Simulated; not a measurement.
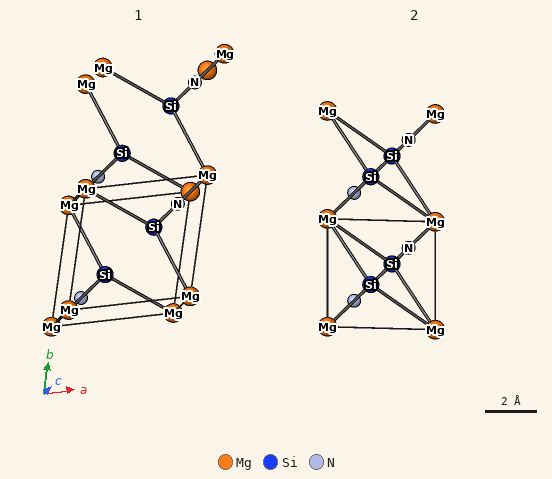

Two geometries of a crystal of MgSi$_{2}$N$_{2}$ (a generated structure, set up in R-3m) (coarse preliminary run), drawn at one scale. One is the start of a relaxation, the other its converged end. A ball-and-stick model of the cell of the calculation, repeated 1 × 2 × 1 with one cell outlined, seen along the c axis.

The calculation used DFT PBE, scalar-relativistic, plane waves, PAW. (plane-wave cutoff 420 eV; k-point mesh 6 × 6 × 6; occupations gaussian; smearing width 0.1 eV; no spin polarisation; cell and atoms relaxed; force threshold 0.04 eV/Å; at most 70 steps)

Which of the two is the end point?

Answer. Structure 1 is the relaxed one. After 17 accepted moves (19 points after the start) the energy has fallen by 9058 meV per atom. The largest force component goes from 86 to 0.021 eV/Å. Pressure: 205.40 GPa at the start and 0.33 GPa at the end. At 2 points the geometry stayed and the basis and grid were re-selected for the new cell (energy shift of 128 meV per atom at most each time). The largest moves relative to the cell, 0.60 Å, are those of Si and N atoms. By element the largest moves are N 0.60 Å, Si 0.60 Å. Mg stays in place. The volume changes by +36.1 %, with a = b = c 4.240 → 4.841 Å (+14.2 %), α 91.5° → 75.0°, β 91.5° → 75.0°, γ 91.5° → 75.0°. Near-neighbour distances that change, for instance: N–Si 2.507 → 4.822 Å, Si–Si 1.406 → 3.229 Å, Mg–Si 2.869 → 3.550 Å, N–Si 1.101 → 1.594 Å. Near contacts open: Si–Si (1.41 → 3.23 Å). The space group stays R-3m (No. 166). The run took 2.1 min on 1 thread of AMD EPYC (Zen 3) (shared host), peak memory 0.41 GiB.
